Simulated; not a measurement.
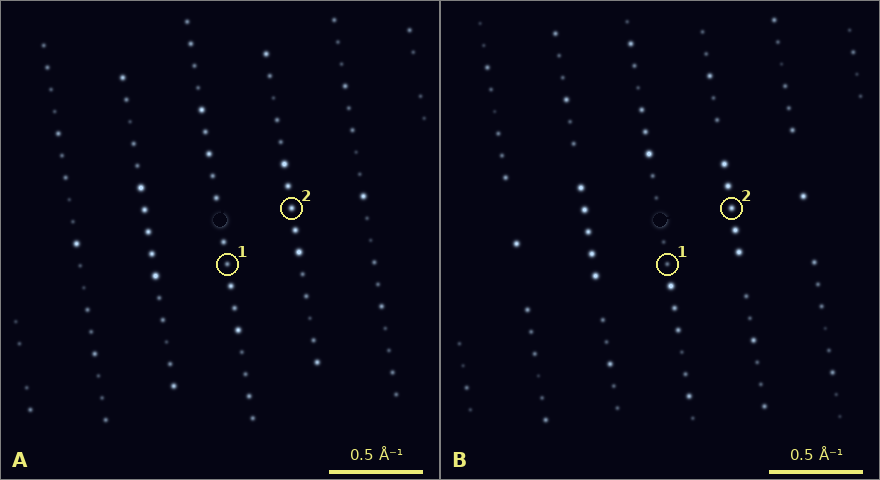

Kinematic electron diffraction patterns (200 kV, B = 0.5 Å², same scale) along [110] of the run's own cell, for the start and the end of one relaxation of ZrGeSe with the program, DFT, PAW plane waves, pbe. k mesh 9×9×4. The start is a generated model structure, and the relaxation ends in the nearest stationary point of its symmetry, not necessarily the ground state. Spot 1 is 0 0 -2 and spot 2 is -1 1 0 in both.

Start structure:

```yaml
crystal:
  lattice:
    - [3.58546, 0.00000, 0.00000]
    - [0.00000, 3.58546, 0.00000]
    - [0.00000, 0.00000, 8.25374]
  atoms:
    - { symbol: Ge, position: [0.00000, 0.00000, 0.00000] }
    - { symbol: Ge, position: [0.50000, 0.50000, 0.00000] }
    - { symbol: Se, position: [0.00000, 0.50000, 0.63600] }
    - { symbol: Se, position: [0.50000, 0.00000, 0.36400] }
    - { symbol: Zr, position: [0.00000, 0.50000, 0.22500] }
    - { symbol: Zr, position: [0.50000, 0.00000, 0.77500] }
```

Question: Which pattern belongs to the start structure, and which to the relaxed one?

Answer: A is the start: its cell gives d(1) = 4.127 Å, d(2) = 2.535 Å and an angle of 90.0°. The spot positions hardly differ, so the intensities decide: those computed from the start structure match A, and B is the relaxed structure.

Question: Name reflections whose intensity changes strongly on relaxation.

Answer: 1 -1 -3 fades out of sight; 0 0 1 goes from 25 to 1.4 % of the strongest spot; 1 -1 -7 goes from 32 to 2.3 % of the strongest spot; 1 -1 -6 goes from 8 to 26 % of the strongest spot.

Question: What did the relaxation do to the structure and the energy?

Answer: The cell was held fixed; with the mean shift removed, the atoms moved by up to 0.31 Å relative to the cell; the space group stayed P4/nmm (No. 129); the free energy fell by 300 meV an atom.

The run behind this (6 atoms in its input) needed 76 s (wall time) on 2 threads (processor not recorded). Launch command: `dft run input.yaml --threads 2 --pin off --max-ram 3584MiB --backend cpu --events-out ev --progress --plain --runs-dir out`. The program was a development build.
